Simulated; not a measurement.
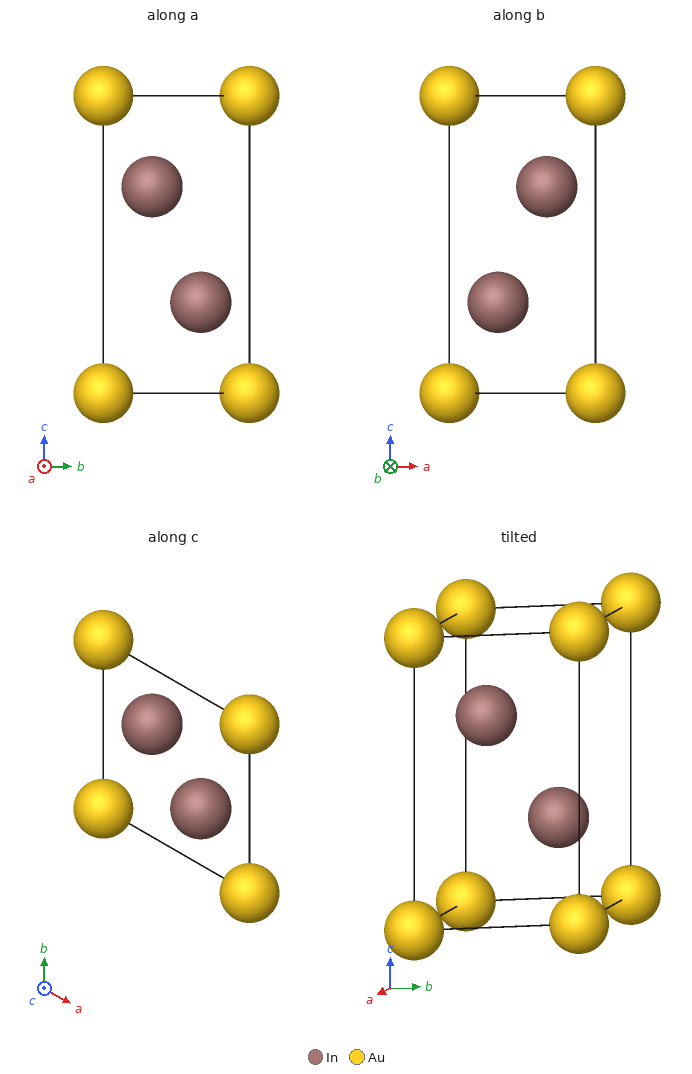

An orthographic spheres-only view of the structure, along the a axis, along the b axis, along the c axis and slightly off an axis. The frame is the conventional unit cell; atoms at its boundary are shown with their periodic copies.

Lattice parameters: a = 3.6326 Å, b = 3.6326 Å, c = 6.3995 Å, α = 90.000°, β = 90.000°, γ = 120.000°.

Question: Give the structure in the form of a CIF with its space group and independent sites, with free fractional coordinates to two decimals.

Answer:
```cif
data_structure
_symmetry_space_group_name_H-M 'P -3 m 1'
_symmetry_Int_Tables_number 164
_cell_length_a 3.6326
_cell_length_b 3.6326
_cell_length_c 6.3995
_cell_angle_alpha 90.000
_cell_angle_beta 90.000
_cell_angle_gamma 120.000
_cell_volume 73.13
loop_
_atom_site_label
_atom_site_type_symbol
_atom_site_symmetry_multiplicity
_atom_site_Wyckoff_symbol
_atom_site_fract_x
_atom_site_fract_y
_atom_site_fract_z
_atom_site_occupancy
In1 In 2 d 0.3333 0.6667 0.31 1
Au1 Au 1 a 0.00 0.00 0.00 1
```

Source of the structure: a structure type filled with these elements by a generator (whether the compound takes this form wasn't checked). A relaxation with the program, DFT PBE, scalar-relativistic, plane waves, PAW gave the geometry drawn.

Timing: the PBE cell relaxation behind this (3 atoms in its input) took 38 s of wall time on one thread of Intel Xeon Platinum 8559C (Emerald Rapids), with a peak memory of 0.56 GiB. Launch command: `dft run input.yaml --threads 1 --pin off --max-ram 2560MiB --backend cpu --events-out ev --progress --plain --runs-dir out`. The host was shared with other jobs. The program was a development build.
